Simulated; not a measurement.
# Run report: TlBiS₂, band-structure calculation

The run: band-structure calculation of TlBiS₂ (4 atoms in the cell). Method and program: DFT, r2SCAN, plane waves, PAW, no spin polarisation.

The structure was built on a prototype by a generator; it need not be a known phase. The geometry comes from this level: r2SCAN (a point of a series of strains). It belongs to a series of runs on one base structure; here: hydrostatic strain +1.5%.

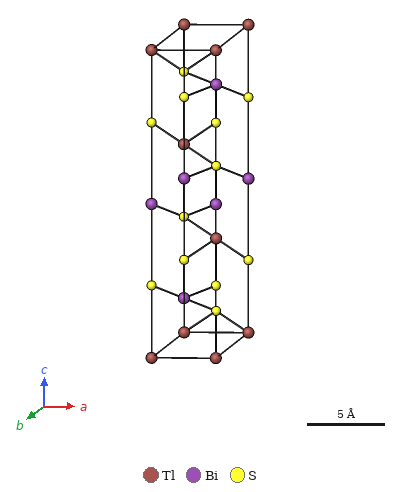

*The structure as given in the input (ball-and-stick view of the cell 3 times as large as that of the calculation, set on its symmetry axes, seen at an oblique angle). An atom can appear more than once, as a periodic image.*

Near neighbours in the periodic cell (some may lie outside the picture): Tl has 6 S at 3.27 Å; Bi has 6 S at 2.87 Å; S has 3 Bi at 2.87 Å and 3 Tl at 3.27 Å.

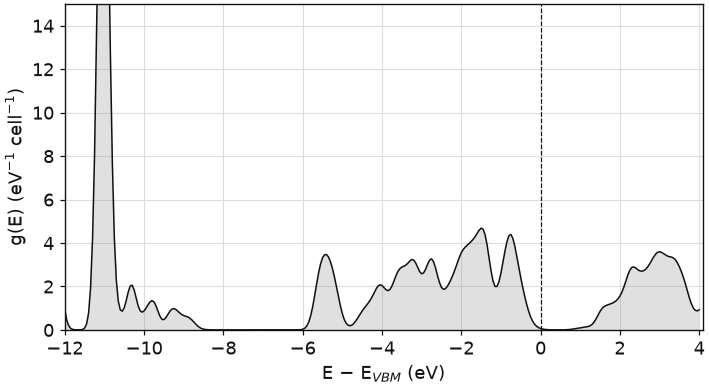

*Density of states (the curve is built from the levels of the k mesh with Gaussians 0.3 eV wide, which also blur the band edges), with energies from the valence-band top.*

There is a gap of 0.84 eV on the k-point mesh. Small ripples come from the finite k-point mesh.

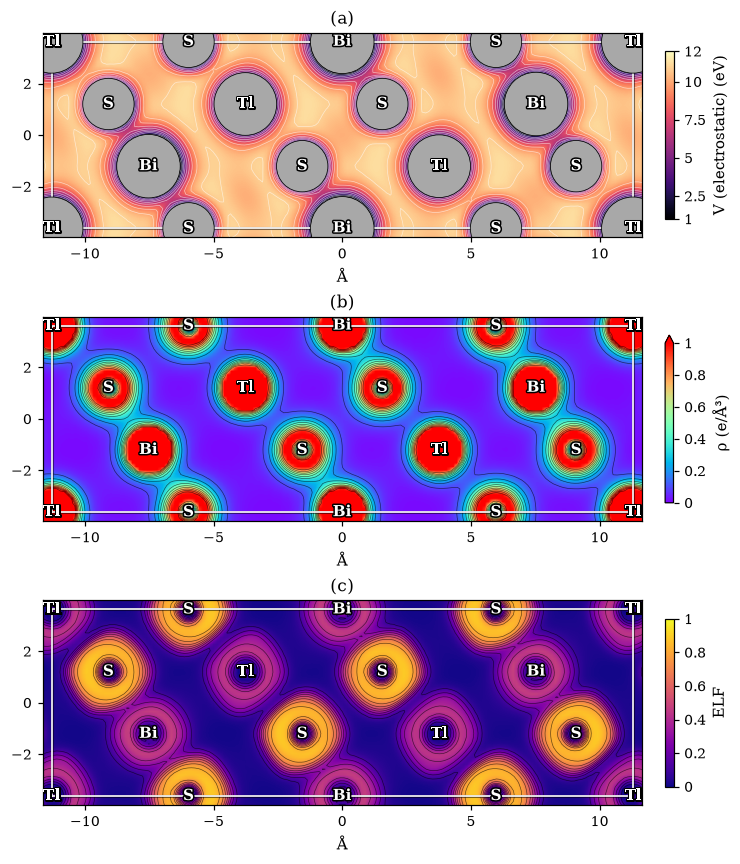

*(a) electrostatic potential energy of an electron; (b) valence charge density (pseudo); (c) ELF on the (110) plane of the conventional cell. Grey discs, where drawn, cover atomic cores.*

Atoms in the plane: Tl, Bi and S. Bi–S (2.87 Å): the density is about 0.29 e/Å³ at the midpoint; the ELF peaks at about 0.85 in the valence shell of S, 0.8 Å from its nucleus, and drops to about 0.30 between the two atoms. Away from the nuclei the density in this plane falls to 0.01 e/Å³ at its lowest. The strong features right at Bi lie inside the PAW spheres (semicore, d or f shells) and say nothing about bonding. Outside the cores the potential energy rises away from the atoms and is highest about 2.0 Å from the nearest atoms; outside the discs it spans about 10 eV, and its zero is arbitrary. The fields are those of the smooth PAW valence density.

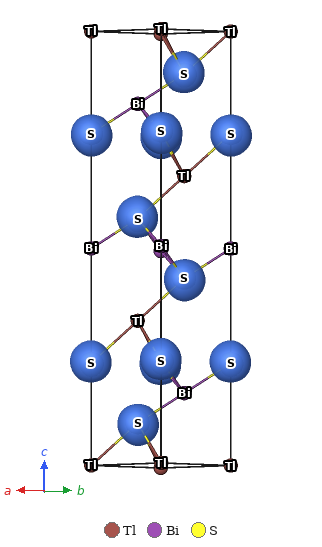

*Isosurface of the ELF at 0.8 (blue), seen at an oblique angle. Only the valence region is drawn (cores and ρ < 0.01 e/Å³ removed). Sticks mark near contacts. The outline is the cell set on symmetry axes.*

Along the contacts the grid gives the following. Bi–S (2.87 Å): the ELF peaks at about 0.85 in the valence shell of S, 0.8 Å from its nucleus, and drops to about 0.30 between the two atoms.

The input and output of the run follow.

### Input
```yaml
crystal:
  lattice:
    - [2.0924114211, 1.2080542972, 7.5295273767]
    - [-2.0924114211, 1.2080542972, 7.5295273767]
    - [0.0, -2.4161085944, 7.5295273767]
  atoms:
    - { symbol: Tl, position: [1.0, 0.0, 0.0] }
    - { symbol: Bi, position: [0.5, 0.5, 0.5] }
    - { symbol: S, position: [0.2355604664, 0.2355604664, 0.2355604664] }
    - { symbol: S, position: [0.7644395336, 0.7644395336, 0.7644395336] }
kpoints:
  mp_grid: { grid: [8, 8, 8] }
  band_path:
    path:
      - [0.0, 0.0, 0.0]
      - [0.5, 0.5, 0.5]
      - [0.8161721901, 0.1838278099, 0.5]
      - [0.5, -0.1838278099, 0.1838278099]
      - [0.5, 0.0, 0.0]
      - [0.341913905, -0.341913905, 0.0]
      - [0.658086095, 0.0, 0.341913905]
      - [0.5, 0.0, 0.5]
    npoints: 1
hamiltonian:
  xc: r2scan
scf:
  occupations: { method: fixed }
  n_extra_bands: 5
output:
  forces: true
  stress: true
  eigenvalues: true
  write_density: true
  write_potential: true
  elf: true
  volumetric_format: npy
```

Command:
```bash
dft run input.yaml --threads 4 --pin off --max-ram 4608MiB --backend cpu --events-out ev --progress --plain --runs-dir out
```

### Output
```
basis.fft_grid_basis auto: the FFT boxes are laid along the combinations [[1, -1, 0], [0, 1, 0], [0, -1, 1]] of the cell's own vectors, 4.185, 7.908 and 4.185 Å long. The dense box has 32×60×32 points. Along the cell's own vectors, as sized, it would have 60×60×60, 3.52 times as many. Of the 12 symmetry operations that the crystal satisfies within crystal.symmetry.tolerance (time reversal apart; of a slab, those that keep its plane) the dense box along the cell's own vectors carries 12, and the one as laid loses 8 of those. basis.fft_grid_basis: typed keeps the cell's own vectors: state it where this run's energies or levels are differenced outside the engine with another run's, or held beside a run that keeps those vectors. Those combinations have planes normal to reciprocal vector 3, as the cell's own vectors have. Each planar average written beside output.write_density, output.write_potential has a row for each plane of the box: 32. The volumetric files lie along those combinations, not along the cell's own vectors: a cube or XSF file states them, and fields.json those of NumPy files.
scf.n_extra_bands = 5 over 20 filled bands (N_el = 40.0): the run solves 25 bands
Engine: dft, aarch64-unknown-linux-gnu
Pseudopotentials: kind: paw
Pseudopotential: Tl, paw, valence charge 13, recommended cutoff 500 eV (meta_gga), Tl.paw
Pseudopotential: Bi, paw, valence charge 15, recommended cutoff 500 eV (meta_gga), Bi.paw
Pseudopotential: S, paw, valence charge 6, recommended cutoff 500 eV (meta_gga), S.paw
Functional definition: r2SCAN
  parameter k0 = 0.174
  parameter k1 = 0.065
  parameter a1 = 4.9479
  exchange = r2scan_x(k0 = k0, k1 = k1, a1 = a1)
  correlation = r2scan_c
Crystal: 4 atoms, lattice volume = 114.196 Å³
Basis set: ecut = 500 eV, 2907 PW (Γ), FFT grids on a1−a2, a2, −a2+a3, exchange–correlation on 128×240×128 points (64 copies of the dense FFT grid, shifted against one another)
Bands: 25, of which v1, the nominal top of the filled ones, is band 20 counted from 1 (19 counted from 0)
Symmetry: 12 space group operations
Space group: R-3m (ITA 166), of the structure as read, at distance tolerance 4.9e-5 Å
k-points: 65 of 512
Non-local potential: Tl, projectors of the file, l = 0: 2, l = 1: 2, l = 2: 2, l = 3: 1
Non-local potential: Bi, projectors of the file, l = 0: 2, l = 1: 2, l = 2: 2, l = 3: 2
Non-local potential: S, projectors of the file, l = 0: 2, l = 1: 2, l = 2: 2
PAW form: soft (Blöchl's): semilocal exchange-correlation on the pseudo side does not see the compensation charge
PAW frozen core: Tl, regenerated for the run's functional (the file was generated under x = pbe(κ = 0.804, μ = 0.2195149727645171), c = pbe(β = 0.06672455060314922))
PAW frozen core: Bi, regenerated for the run's functional (the file was generated under x = pbe(κ = 0.804, μ = 0.2195149727645171), c = pbe(β = 0.06672455060314922))
PAW frozen core: S, regenerated for the run's functional (the file was generated under x = pbe(κ = 0.804, μ = 0.2195149727645171), c = pbe(β = 0.06672455060314922))
PAW one-centre angular grid: Tl, 590 points (default); XC on 160 Gauss nodes
PAW one-centre angular grid: Bi, 590 points (default); XC on 160 Gauss nodes
PAW one-centre angular grid: S, 302 points (default); XC on 160 Gauss nodes
Initial density: superposition of atomic densities (neutral atoms: chi_scale 0, normalization atom), corrected by the library's trained network
Initial wavefunctions: pseudopotential atomic-orbital guess
Functional: x = r2scan, c = r2scan; τ floored in thin density (d = 2e-4 eV/Å³)
SCF iter   1: F=—  HF=-25683.208354 eV  |F-HF|=—  |Δ(HF+E_count)|=         —  Δρ=5.49e-3  dr2=3.08e-2  dr2_τ=1.04e-2  ethr=1.77e-3  ⟨swp⟩=5.0  Hψ=6369  notcnv=0  defer=178
preconditioner: auto → Resta (q_TF=auto, 2.291 Å⁻¹)  ε∞=4.0  [insulator: Δε(μ)=0.849 eV  Ē_g=10.931 eV  n_scr=28 (ndim 8)  ℏωp=19.0 eV  f_vac=0.012  ε∞_Penn≈4.0]
SCF iter   2: F=—  HF=-25683.214313 eV  |F-HF|=—  |Δ(HF+E_count)|=   5.96e-3  Δρ=2.51e-3  dr2=5.98e-3  dr2_τ=4.46e-4  ethr=7.71e-5  ⟨swp⟩=2.0  Hψ=3128  notcnv=0  defer=187
SCF iter   3: F=—  HF=-25683.214097 eV  |F-HF|=—  |Δ(HF+E_count)|=   2.17e-4  Δρ=6.45e-4  dr2=3.54e-4  dr2_τ=2.19e-5  ethr=1.49e-5  ⟨swp⟩=2.0  Hψ=2540  notcnv=0  defer=190
SCF iter   4: F=—  HF=-25683.214187 eV  |F-HF|=—  |Δ(HF+E_count)|=   9.03e-5  Δρ=1.34e-4  dr2=3.60e-5  dr2_τ=3.16e-6  ethr=8.85e-7  ⟨swp⟩=2.5  Hψ=2303  notcnv=0  defer=187
SCF iter   5: F=—  HF=-25683.214186 eV  |F-HF|=—  |Δ(HF+E_count)|=   1.48e-6  Δρ=3.73e-5  dr2=1.52e-6  dr2_τ=7.02e-8  ethr=9.01e-8  ⟨swp⟩=2.0  Hψ=2183  notcnv=0  defer=128
SCF iter   6: F=-25683.214187 eV  HF=-25683.214187 eV  |F-HF|=1.12e-8  |Δ(HF+E_count)|=   1.11e-6  Δρ=7.52e-6  dr2=9.20e-8  dr2_τ=2.64e-9  ethr=2.50e-10  ⟨swp⟩=14.6  Hψ=16352  notcnv=0
SCF 1 converged in 6 iterations: F = -25683.214187 eV  dr2 = 9.20e-8
  greatest PAW one-centre occupation: 0.989 electrons in one spin orbital (limit 2), on the Bi atom at site 1 (counted from 0), in its partial waves of l = 2
NSCF: frozen V_eff on 8 k-points
SCF converged after 6 iterations
Free energy (F): -25683.214187 eV
Harris-Foulkes:  -25683.214187 eV  (|F-HF|=1.12e-8)
Internal energy: -25683.214187 eV  (E = F + TS)
E sigma→0 (E₀):  -25683.214187 eV
Fermi energy:    6.738908 eV
--- Per-component energies (eV) ---
  E_band       = -185.748618
  E_kinetic    = 842.144198
  E_local      = -2938.623438  (includes V_loc(G=0)·N_el)
  E_nonlocal   = 938.576045
  E_hartree    = 1011.778091
  E_xc         = -543.227907
  E_vxc        = -501.994166  (∫ρ·V_xc dr)
  E_paw        = -22096.317822  (= ΣΔE_a)
  E_vpaw       = -581.125204  (= ΣTr[D̂ρ^β])
  E_aug_tail   = -0.000252  (compensation charges beyond the density's cutoff)
  E_vtau       = 31.718036  (kinetic-family band-sum trace: ∫τ·v_τ [+ j·A + Jᵃ·Aᵃ] dr)
  E_ewald      = -2899.238876
  E_core_change = 1.695775  (= ΣΔE_core)
  E_smearing   = -0.000000  (= −TS)
  E_closure    = 0.000000  (closes the sum)
  Σ components = -25683.214187   (vs F -25683.214187, Δ=0.00e0)
--- Forces (eV/Å), atoms counted from 1 ---
  atom   1  Tl     0.00000000    -0.00000000     0.00000000
  atom   2  Bi     0.00000000     0.00000000    -0.00000000
  atom   3  S      0.00000000     0.00000000    -0.00700073
  atom   4  S      0.00000000    -0.00000000     0.00700073
  max |Σ_I F_I| component: 8.67e-19 eV/Å
--- Stress (GPa, compression-positive) ---
       -1.960631       0.000000      -0.000000
        0.000000      -1.960631       0.000000
       -0.000000       0.000000      -1.702764
  P = ⅓ Tr σ = -1.8747 GPa (-18.747 kbar)
--- Band table (eV; the first three rows and the last of 65) ---
  k-point 0: bands = ["-16.9870", "-16.9704", "-16.9704", "-16.9663", "-16.9663", "-7.4222", "-5.6580", "-4.3624", "-4.3624", "-4.3169", "-4.2633", "-4.2633", "-2.1850", "1.3840", "4.7439", "4.7439", "4.7921", "5.3138", "5.3138", "6.7389", "7.5812", "9.1285", "9.1285", "12.4853", "13.3533"]
  k-point 1: bands = ["-16.9853", "-16.9722", "-16.9681", "-16.9674", "-16.9662", "-7.2838", "-5.6195", "-4.3621", "-4.3483", "-4.3075", "-4.2659", "-4.2526", "-2.2788", "1.2309", "4.2382", "4.4816", "4.8336", "5.2336", "5.3259", "6.3088", "8.2671", "9.4143", "9.7319", "11.7507", "12.3537"]
  k-point 2: bands = ["-16.9842", "-16.9773", "-16.9685", "-16.9683", "-16.9579", "-6.8868", "-5.5304", "-4.3686", "-4.3139", "-4.2836", "-4.2721", "-4.2301", "-2.6515", "1.1875", "3.0361", "4.0224", "4.6550", "5.2501", "5.5037", "5.9592", "9.0526", "9.4596", "9.9957", "11.2932", "12.0494"]
  k-point 64: bands = ["-16.9870", "-16.9704", "-16.9704", "-16.9663", "-16.9663", "-7.3773", "-5.7910", "-4.3625", "-4.3625", "-4.3150", "-4.2632", "-4.2632", "-1.8842", "0.9617", "4.7788", "4.7788", "5.2440", "5.2489", "5.2489", "6.2428", "8.2650", "9.3390", "9.3390", "11.0618", "12.5935"]
```

### File bands.tsv
```
# k_distance	band_0	band_1	band_2	band_3	band_4	band_5	band_6	band_7	band_8	band_9	band_10	band_11	band_12	band_13	band_14	band_15	band_16	band_17	band_18	band_19	band_20	band_21	band_22	band_23	band_24
# fermi_ev = 6.738908
# lock_threshold_ev = 1e-6
# [0, 0, 0] at k_distance = 0.000000
# [0.5, 0.5, 0.5] at k_distance = 0.417236
# [0.8161721901, 0.1838278099, 0.5] at k_distance = 1.366652
# [0.5, -0.1838278099, 0.1838278099] at k_distance = 1.658779
# [0.5, 0, 0] at k_distance = 2.210786
# [0.341913905, -0.341913905, 0] at k_distance = 2.743117
# [0.658086095, 0, 0.341913905] at k_distance = 3.024832
# [0.5, 0, 0.5] at k_distance = 3.499540
# levels_relative_to = fermi_ev
# free_energy_ev = -25683.214187
# largest_residual_norms_ev = 2.670e-4 1.162e-3 1.299e-3 2.497e-4 2.484e-4 1.082e-3 9.862e-4 6.723e-4 7.789e-4 7.476e-4 6.569e-4 8.043e-4 1.422e-3 1.171e-3 1.452e-3 3.184e-3 1.522e-3 6.980e-4 2.724e-3 1.767e-3 1.517e-3 2.352e-3 2.162e-3 2.950e-3 2.460e-3
0.000000	-23.725932	-23.709291	-23.709291	-23.705214	-23.705214	-14.161113	-12.396893	-11.101357	-11.101357	-11.055804	-11.002161	-11.002161	-8.923865	-5.354923	-1.995056	-1.995056	-1.946848	-1.425133	-1.425133	0.000000	0.842288	2.389572	2.389572	5.746365	6.614424
0.417236	-23.725923	-23.709286	-23.709286	-23.705220	-23.705220	-14.116235	-12.529938	-11.101436	-11.101436	-11.053927	-11.002141	-11.002141	-8.623061	-5.777160	-1.960139	-1.960139	-1.494865	-1.490005	-1.490005	-0.496092	1.526071	2.600096	2.600096	4.322890	5.854554
1.366652	-23.720808	-23.718093	-23.711393	-23.699429	-23.695765	-12.312296	-12.221767	-11.075740	-11.047652	-10.998715	-10.951336	-10.944827	-10.776596	-5.254120	-4.114711	-3.755527	-3.217502	-2.011523	-1.444962	-0.908184	2.720385	2.779619	3.984425	4.027892	4.728591
1.658779	-23.720808	-23.718093	-23.711393	-23.699429	-23.695765	-12.312296	-12.221767	-11.075740	-11.047652	-10.998715	-10.951336	-10.944827	-10.776596	-5.254120	-4.114711	-3.755527	-3.217502	-2.011523	-1.444962	-0.908184	2.720385	2.779619	3.984425	4.027892	4.728591
2.210786	-23.732261	-23.718238	-23.709050	-23.702427	-23.684370	-12.531521	-12.428140	-11.121151	-11.020073	-11.007109	-11.003265	-10.915308	-10.342007	-5.369656	-4.069721	-3.199594	-2.410133	-2.070035	-1.700268	-1.652844	2.784914	2.957246	3.804973	4.623080	5.160377
2.743117	-23.720193	-23.718737	-23.711288	-23.698536	-23.696704	-12.268324	-12.252121	-11.073307	-11.050223	-10.998899	-10.953096	-10.952298	-10.778885	-5.214995	-4.199772	-3.692146	-3.321102	-2.004447	-1.454543	-0.740591	2.298954	3.105324	3.781728	4.299973	4.556809
3.024832	-23.720193	-23.718737	-23.711288	-23.698536	-23.696704	-12.268324	-12.252121	-11.073307	-11.050223	-10.998899	-10.953096	-10.952298	-10.778885	-5.214995	-4.199772	-3.692146	-3.321102	-2.004447	-1.454543	-0.740591	2.298954	3.105324	3.781728	4.299973	4.556809
3.499540	-23.732280	-23.718239	-23.709053	-23.702430	-23.684370	-12.513306	-12.431153	-11.139328	-11.019460	-11.009110	-11.003244	-10.977233	-10.269198	-4.896741	-4.781138	-3.305240	-3.108256	-1.453640	-1.403203	-0.186457	1.015093	2.364319	2.987261	5.075211	5.443716
```

### File rho_z.tsv
```
# z_ang	rho[e/angstrom^3]
# format = dft-planar-average/11
# lattice	2.092411421	1.208054297	7.529527377
# lattice	-2.092411421	1.208054297	7.529527377
# lattice	0.000000000	-2.416108594	7.529527377
# sites	4
# site	81	2.092411421	1.208054297	7.529527377
# site	83	0.000000000	0.000000000	11.294291065
# site	16	0.000000000	0.000000000	5.320976942
# site	16	0.000000000	0.000000000	17.267605188
0.000000	4.490305e-1
0.247115	4.403203e-1
0.494230	4.164773e-1
0.741345	3.826123e-1
0.988460	3.442457e-1
1.235575	3.064136e-1
1.482690	2.743862e-1
1.729804	2.529189e-1
1.976919	2.450441e-1
2.224034	2.539224e-1
2.471149	2.802096e-1
2.718264	3.184194e-1
2.965379	3.602199e-1
3.212494	3.985471e-1
3.459609	4.290885e-1
3.706724	4.490353e-1
3.953839	4.560055e-1
4.200954	4.490353e-1
4.448069	4.290885e-1
4.695184	3.985471e-1
4.942298	3.602199e-1
5.189413	3.184194e-1
5.436528	2.802096e-1
5.683643	2.539224e-1
5.930758	2.450441e-1
6.177873	2.529189e-1
6.424988	2.743862e-1
6.672103	3.064136e-1
6.919218	3.442457e-1
7.166333	3.826123e-1
7.413448	4.164773e-1
7.660563	4.403203e-1
```

### File v_z.tsv
```
# z_ang	v_es[eV]	v_tot[eV]
# format = dft-planar-average/11
# xc	r2scan
# density_cutoff_ev	2000
# datasets	Tl=:simpson_from_first_knot:soft:shift=0	Bi=:simpson_from_first_knot:soft:shift=0	S=:simpson_from_first_knot:soft:shift=0
# lattice	2.092411421	1.208054297	7.529527377
# lattice	-2.092411421	1.208054297	7.529527377
# lattice	0.000000000	-2.416108594	7.529527377
# sites	4
# site	81	2.092411421	1.208054297	7.529527377
# site	83	0.000000000	0.000000000	11.294291065
# site	16	0.000000000	0.000000000	5.320976942
# site	16	0.000000000	0.000000000	17.267605188
0.000000	4.559610e0	-5.794825e0
0.247115	4.452640e0	-5.881378e0
0.494230	4.203007e0	-6.057393e0
0.741345	3.956973e0	-6.190902e0
0.988460	3.844093e0	-6.148851e0
1.235575	3.915263e0	-5.910872e0
1.482690	4.124698e0	-5.581240e0
1.729804	4.354307e0	-5.254276e0
1.976919	4.455363e0	-5.085684e0
2.224034	4.306648e0	-5.179068e0
2.471149	3.912514e0	-5.528166e0
2.718264	3.420390e0	-6.017788e0
2.965379	2.993094e0	-6.454053e0
3.212494	2.719527e0	-6.757680e0
3.459609	2.586553e0	-6.928420e0
3.706724	2.532252e0	-7.011566e0
3.953839	2.516593e0	-7.045777e0
4.200954	2.532252e0	-7.011566e0
4.448069	2.586553e0	-6.928420e0
4.695184	2.719527e0	-6.757680e0
4.942298	2.993094e0	-6.454053e0
5.189413	3.420390e0	-6.017788e0
5.436528	3.912514e0	-5.528166e0
5.683643	4.306648e0	-5.179068e0
5.930758	4.455363e0	-5.085684e0
6.177873	4.354307e0	-5.254276e0
6.424988	4.124698e0	-5.581240e0
6.672103	3.915263e0	-5.910872e0
6.919218	3.844093e0	-6.148851e0
7.166333	3.956973e0	-6.190902e0
7.413448	4.203007e0	-6.057393e0
7.660563	4.452640e0	-5.881378e0
```

### Summary

| quantity | value |
| --- | --- |
| outcome | converged |
| space group (tolerance 0.01 Å) | R-3m (166) |
| electrons treated | 40 |
| free energy | −25683.2142 eV |
| Fermi energy | 6.739 eV |
| gap on the k-point mesh | 0.84 eV |
| pressure | −1.87 GPa |
| largest force (length of the vector) | 0.007 eV/Å |
| hardware | 4 threads of Arm Neoverse V1, 24 GiB of memory available, shared host |
| wall time | 11 s (CPU time 41 s) |
| peak memory | 0.77 GiB |

Spin–orbit coupling is left out, which matters for Bi and Tl.
